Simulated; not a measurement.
The coordinates of a crystal:

```
Sr C
1.0
     4.12330    0.00000    0.00000
     0.00000    4.12330    0.00000
     0.00000    0.00000    6.80504
Sr C
2 4
Direct
  0.00000 0.00000 0.00000
  0.50000 0.50000 0.50000
  0.00000 0.00000 0.40734
  0.50000 0.50000 0.09266
  0.50000 0.50000 0.90734
  0.00000 0.00000 0.59266
```

Question: Describe what this structure looks like.

Answer: Composition: SrC$_{2}$. It is body-centred tetragonal, space group I4/mmm (No. 139). It has 6 atoms to the cell (2 Sr, 4 C). Sr is linked to ten C at 2.77 to 2.98 Å. Around each C lie five Sr and one C (2.77 to 2.98 Å to Sr, 1.26 Å to C). The bonds build a three-dimensional framework.

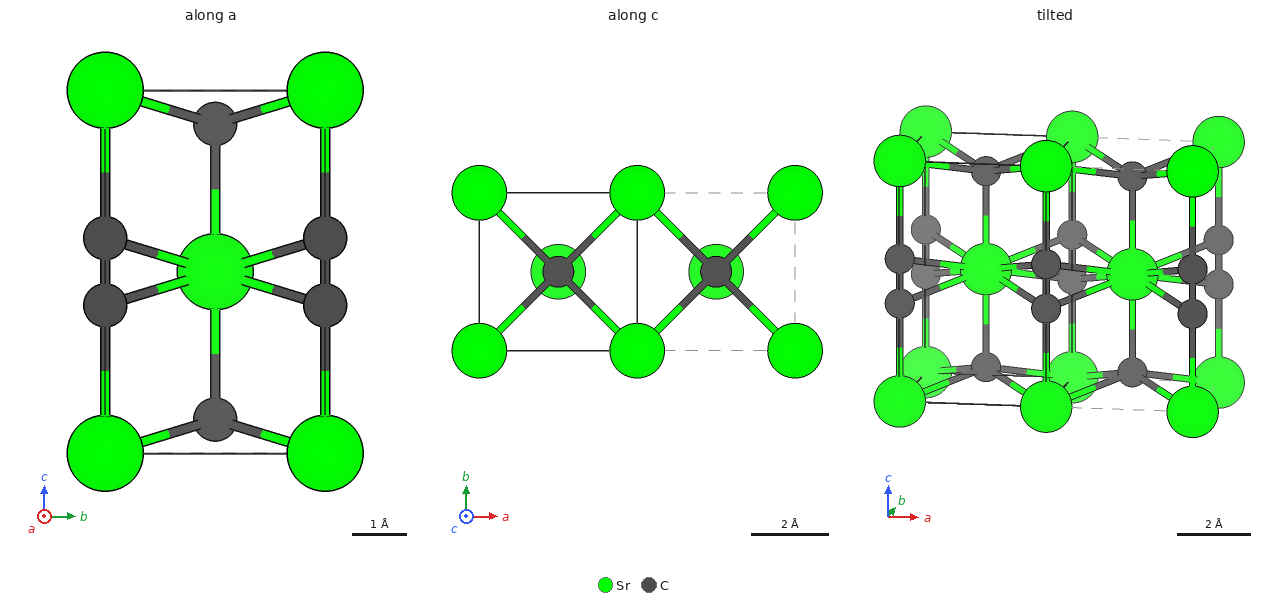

This ball-and-stick model is shown along the a axis, along the c axis and slightly off an axis. 2×1×1 cells are drawn; the solid outline is the conventional unit cell. Colours: strontium green, carbon dark grey.

Origin of the cell: a structure type known for this compound. Earlier steps of the study may have refined or changed the cell and positions. It was run through an electronic-structure code as a DFT input.

Time and hardware: the PBE single point behind this (6 atoms in its input) needed 2.4 s of wall time on 2 threads of AMD EPYC 9R45 (Zen 5), with a peak memory of 0.56 GiB. The host was shared with other jobs. The program was a development build.
